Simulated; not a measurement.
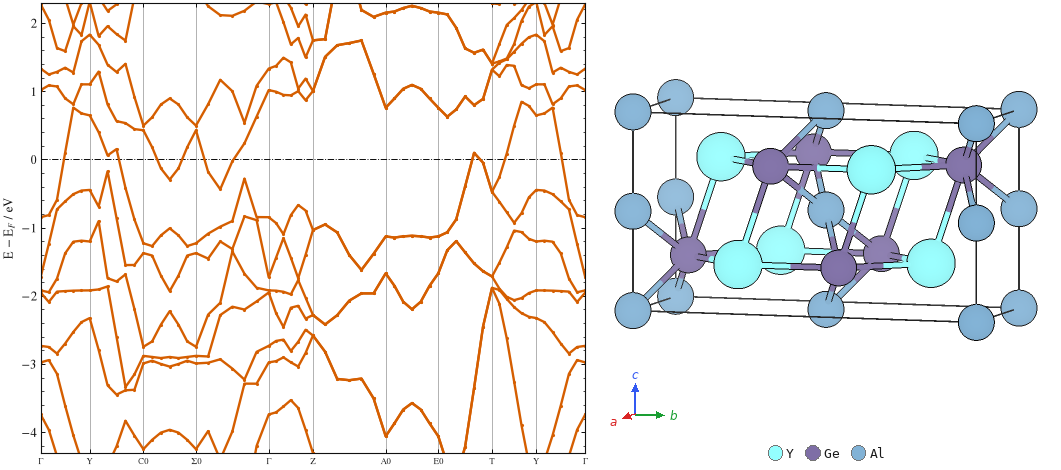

Band structure, beside the structure. Energies are counted from the Fermi level. The path runs straight from each named point to the next. The path has few k points, so lines between them are rough.

System: YAlGe, space group Cmcm, 6 atoms in the cell.

DFT with r2SCAN, PAW plane waves, no spin polarisation, 9×9×6 k mesh, 500 eV cutoff.

**Does this material conduct, going by its bands?**

A metal: bands cross the Fermi level along this path.

**Which levels at T lie nearest to the Fermi level?**

At T the nearest levels lie 0.47 eV below and 1.31 eV above the Fermi level.

The structure was built from a prototype or by substitution, so it need not be a known phase.

Run time: the run behind this (6 atoms in its input) took 2.3 min (wall time) on one thread (processor not recorded). The program was a development build.
